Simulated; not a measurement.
Geometry relaxation, with input and output: NiSi (part 2 of 2)

Continued. System: NiSi (Fm-3m, 2 atoms in the cell). Method: DFT, PBE, PAW with the program's default frozen-core files, scalar-relativistic, no spin polarisation; cutoff 420 eV, 15×15×15 k-mesh, Fermi–Dirac smearing of 0.05 eV. The structure was built on a prototype by a generator; it need not be a known phase. Its volume is 0.93 times that of the source entry. It belongs to a series of runs on one base structure; here: rocksalt relaxed under pressure, PAW files.

```
basis re-selected at this cell: Δ(F+E_penalty+E_count) = -6.997e-6 eV, ΔP = -0.000 GPa vs the last step (what re-selecting the basis moved, of the pressure what is left beyond the Pulay correction that the steps carried, after the strain that the cell walked since its last selection, with what the two solves' SCF thresholds leave and, on support functions, any second-order correction that the steps lacked; it is no measure of the basis error at this ecutwfc). This SCF's stress stands 2.71e-4 GPa from its target on what of the cell is left free (relax.cell.stress_tol is 3.00e-2 GPa) and its largest allowed force component is 4.01e-30 eV/Å (relax.f_tol is 5.00e-3 eV/Å): within both
SCF converged after 8 iterations
Free energy (F): -6475.434028 eV
Harris-Foulkes:  -6475.434028 eV  (|F-HF|=1.82e-12)
Internal energy: -6475.424215 eV  (E = F + TS)
E sigma→0 (E₀):  -6475.429121 eV
Entropy (-TS):   -0.009813 eV (-4.907 meV/atom)
Fermi energy:    14.163530 eV
--- Per-component energies (eV) ---
  E_band       = -331.189244
  E_kinetic    = 328.975792
  E_local      = -4389.339709  (includes V_loc(G=0)·N_el)
  E_nonlocal   = 662.550087
  E_hartree    = 1878.483341
  E_xc         = -142.069184
  E_vxc        = -158.884729  (∫ρ·V_xc dr)
  E_paw        = -2144.295473  (= ΣΔE_a)
  E_vpaw       = -531.457969  (= ΣTr[D̂ρ^β])
  E_aug_tail   = 0.000601  (compensation charges beyond the density's cutoff)
  E_ewald      = -2669.729670
  E_smearing   = -0.009813  (= −TS)
  E_closure    = -0.000000  (closes the sum)
  Σ components = -6475.434028   (vs F -6475.434028, Δ=0.00e0)
--- Forces (eV/Å), atoms counted from 1 ---
  atom   1  Ni    -0.00000000    -0.00000000    -0.00000000
  atom   2  Si     0.00000000    -0.00000000     0.00000000
  max |Σ_I F_I| component: 1.45e-30 eV/Å
--- Stress (GPa, compression-positive) ---
       11.999729       0.000000       0.000000
        0.000000      11.999729       0.000000
        0.000000       0.000000      11.999729
  P = ⅓ Tr σ = 11.9997 GPa (119.997 kbar)
--- Band table (eV; the first three rows and the last of 120) ---
  k-point 0: bands = ["-89.4145", "-49.8285", "-49.8285", "-49.8285", "1.5759", "11.4247", "11.4247", "11.4247", "11.4661", "11.4661", "18.4923", "18.4923", "18.4923", "24.4921", "24.4921"]
  k-point 1: bands = ["-89.4144", "-49.8289", "-49.8286", "-49.8286", "1.6679", "11.3736", "11.4082", "11.4082", "11.4689", "11.4689", "18.0138", "18.5335", "18.5335", "24.0087", "24.5746"]
  k-point 2: bands = ["-89.4144", "-49.8300", "-49.8288", "-49.8288", "1.9427", "11.2094", "11.2871", "11.2871", "11.5567", "11.5567", "16.8706", "18.6494", "18.6494", "23.3327", "24.6835"]
  k-point 119: bands = ["-89.4138", "-49.8347", "-49.8344", "-49.8323", "6.8521", "9.4754", "9.4790", "10.4809", "12.4502", "12.7677", "13.0366", "13.2937", "14.0632", "23.2843", "24.5738"]
--- Relaxed structure (3 steps of the walk, 3 accepted, 1 SCFs on fresh bases) ---
  F+E_penalty+E_count = -6475.43402805 eV   max|allowed force component| = 4.010e-30 eV/Å   (the final SCF, on the basis selected at the relaxed cell)
  cell:  # Å, volume = 24.7676 Å³
    - [1.5286116098686771e-33, 2.3135812985887383, 2.3135812985887383]
    - [2.3135812985887383, 1.0700281269080741e-33, 2.3135812985887383]
    - [2.3135812985887383, 2.3135812985887383, -6.623983642764267e-34]
  atoms:
    - { symbol: Ni, position: [-3.048994805011831e-38, 5.420435208898868e-38, 1.3551088022218375e-37] }
    - { symbol: Si, position: [0.49999999999999994, 0.49999999999999994, 0.49999999999999994] }
```

**File rho_z.tsv**
```
# z_ang	rho[e/angstrom^3]
# format = dft-planar-average/11
# lattice	0.000000000	2.313581299	2.313581299
# lattice	2.313581299	0.000000000	2.313581299
# lattice	2.313581299	2.313581299	-0.000000000
# sites	2
# site	28	0.000000000	0.000000000	0.000000000
# site	14	2.313581299	2.313581299	2.313581299
0.000000	2.742420e0
0.136329	2.499698e0
0.272658	1.924970e0
0.408987	1.316433e0
0.545316	8.626350e-1
0.681645	5.872459e-1
0.817975	4.383843e-1
0.954304	3.613334e-1
1.090633	3.205261e-1
1.226962	2.960939e-1
1.363291	2.790088e-1
1.499620	2.687351e-1
1.635949	2.656099e-1
1.772278	2.687351e-1
1.908607	2.790088e-1
2.044936	2.960939e-1
2.181265	3.205261e-1
2.317594	3.613334e-1
2.453924	4.383843e-1
2.590253	5.872459e-1
2.726582	8.626350e-1
2.862911	1.316433e0
2.999240	1.924970e0
3.135569	2.499698e0
```

**File v_z.tsv**
```
# z_ang	v_es[eV]	v_tot[eV]
# format = dft-planar-average/11
# xc	pbe
# density_cutoff_ev	1680
# datasets	Ni=:simpson_from_first_knot:soft	Si=:simpson_from_first_knot:soft
# lattice	0.000000000	2.313581299	2.313581299
# lattice	2.313581299	0.000000000	2.313581299
# lattice	2.313581299	2.313581299	-0.000000000
# sites	2
# site	28	0.000000000	0.000000000	0.000000000
# site	14	2.313581299	2.313581299	2.313581299
0.000000	2.298101e0	-1.031089e1
0.136329	2.525412e0	-1.003915e1
0.272658	3.183991e0	-9.248834e0
0.408987	4.180255e0	-8.059922e0
0.545316	5.343908e0	-6.672864e0
0.681645	6.326475e0	-5.428342e0
0.817975	6.757158e0	-4.728893e0
0.954304	6.527157e0	-4.798906e0
1.090633	5.730908e0	-5.607145e0
1.226962	4.625889e0	-6.826049e0
1.363291	3.601177e0	-7.971792e0
1.499620	2.915670e0	-8.745352e0
1.635949	2.673936e0	-9.020900e0
1.772278	2.915670e0	-8.745352e0
1.908607	3.601177e0	-7.971792e0
2.044936	4.625889e0	-6.826049e0
2.181265	5.730908e0	-5.607145e0
2.317594	6.527157e0	-4.798906e0
2.453924	6.757158e0	-4.728893e0
2.590253	6.326475e0	-5.428342e0
2.726582	5.343908e0	-6.672864e0
2.862911	4.180255e0	-8.059922e0
2.999240	3.183991e0	-9.248834e0
3.135569	2.525412e0	-1.003915e1
```

**Trajectory as extended XYZ (Å, eV, eV/Å), 4 frames, from step=1 to step=4**
```
2
Lattice="0.0000 2.3132 2.3132 2.3132 0.0000 2.3132 2.3132 2.3132 0.0000" Properties=species:S:1:pos:R:3:forces:R:3 step=1 energy=-6475.43313 pressure_GPa=12.09
Ni    0.0000    0.0000    0.0000    0.0000   0.0000   0.0000
Si    2.3132    2.3132    2.3132    0.0000   0.0000   0.0000
2
Lattice="0.0000 2.3134 2.3134 2.3134 0.0000 2.3134 2.3134 2.3134 0.0000" Properties=species:S:1:pos:R:3:forces:R:3 step=2 energy=-6475.43368 pressure_GPa=12.04
Ni    0.0000    0.0000    0.0000    0.0000   0.0000   0.0000
Si    2.3134    2.3134    2.3134    0.0000   0.0000   0.0000
2
Lattice="0.0000 2.3136 2.3136 2.3136 0.0000 2.3136 2.3136 2.3136 0.0000" Properties=species:S:1:pos:R:3:forces:R:3 step=3 energy=-6475.43402 pressure_GPa=12.00
Ni    0.0000    0.0000    0.0000    0.0000   0.0000   0.0000
Si    2.3136    2.3136    2.3136    0.0000   0.0000   0.0000
2
Lattice="0.0000 2.3136 2.3136 2.3136 0.0000 2.3136 2.3136 2.3136 0.0000" Properties=species:S:1:pos:R:3:forces:R:3 step=4 energy=-6475.43403 pressure_GPa=12.00
Ni    0.0000    0.0000    0.0000    0.0000   0.0000   0.0000
Si    2.3136    2.3136    2.3136    0.0000   0.0000   0.0000
```

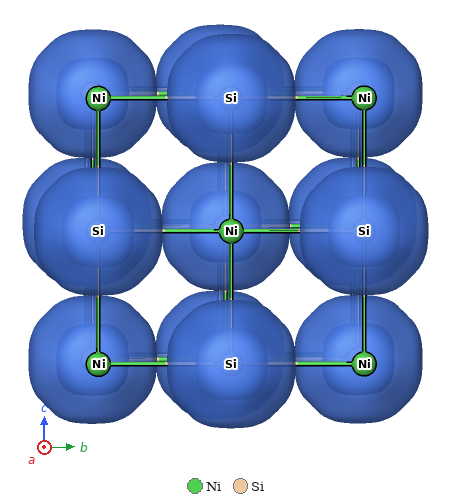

Figure 1. Isosurface of the ELF at 0.55 (blue), seen at an oblique angle. Core shells and regions of very low density are left out. Sticks mark near contacts. The outline is the cell set on symmetry axes. Profiles from the grid: Si–Ni (2.31 Å): the ELF is about 0.50 at the midpoint. The plotted fields are those of the smooth pseudo-waves, so they aren't physical inside the PAW spheres.

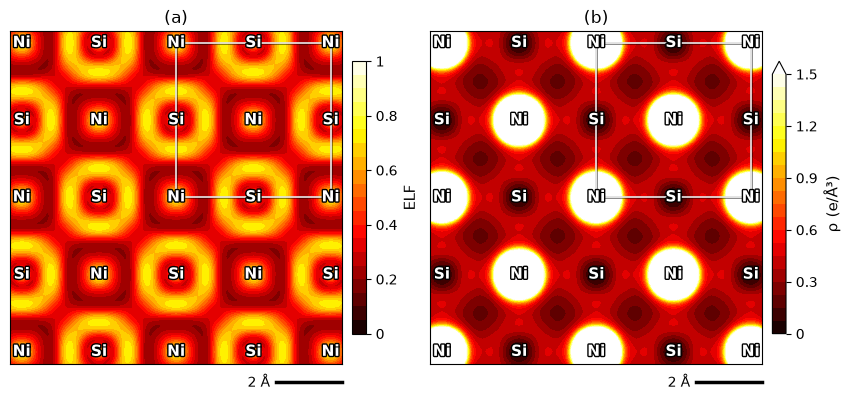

Figure 2. (a) electron localisation function; (b) valence pseudo-density on the (100) plane of the conventional cell. Atoms in the plane: Ni and Si. Si–Ni (2.31 Å): ρ is about 0.46 e/Å³ halfway; the ELF is about 0.50 at the midpoint. Away from the nuclei the density in this plane falls to 0.2 e/Å³ at its lowest. The strong features right at Ni lie inside the PAW spheres (semicore, d or f shells) and say nothing about bonding.

The run was set up as follows.

**The input**
```yaml
crystal:
  lattice:
    - [0.0, 2.3132102729, 2.3132102729]
    - [2.3132102729, 0.0, 2.3132102729]
    - [2.3132102729, 2.3132102729, 0.0]
  atoms:
    - { symbol: Ni, position: [0.0, 0.0, 0.0] }
    - { symbol: Si, position: [0.5, 0.5, 0.5] }
kpoints:
  mp_grid: { grid: [15, 15, 15] }
scf:
  occupations: { method: fermi_dirac, width: 0.05 }
hamiltonian:
  xc: pbe
  pseudopotentials: { kind: paw }
output:
  forces: true
  stress: true
  eigenvalues: true
  write_density: true
  write_potential: true
  elf: true
  volumetric_format: npy
relax:
  f_tol: 0.005
  max_steps: 40
  cell: { p_target: 12.0, stress_tol: 0.03 }
```

Launched with:
```bash
dft run input.yaml --threads 1 --pin off --max-ram 3584MiB --backend cpu --events-out ev --progress --plain --runs-dir out
```

**Results in brief**

```tsv
quantity	value
outcome	converged
space group (tolerance 0.01 Å)	Fm-3m (225)
electrons treated	22
free energy	−6475.4340 eV
Fermi energy	14.164 eV
pressure	12.00 GPa
final volume	24.77 Å³
largest force (length of the vector) at the end	under 0.001 eV/Å
final cell	a = 3.272 Å, b = 3.272 Å, c = 3.272 Å, α = 60.00°, β = 60.00°, γ = 60.00°
hardware	1 thread of AMD EPYC (Zen 5), 64 GiB of memory available, shared host
wall time	4.2 s
peak memory	0.4 GiB
```

**Notes**

The run has no spin polarisation, so a magnetic state may lie lower. The cell was relaxed to the target pressure of the input; what is minimised is then the enthalpy E + pV.
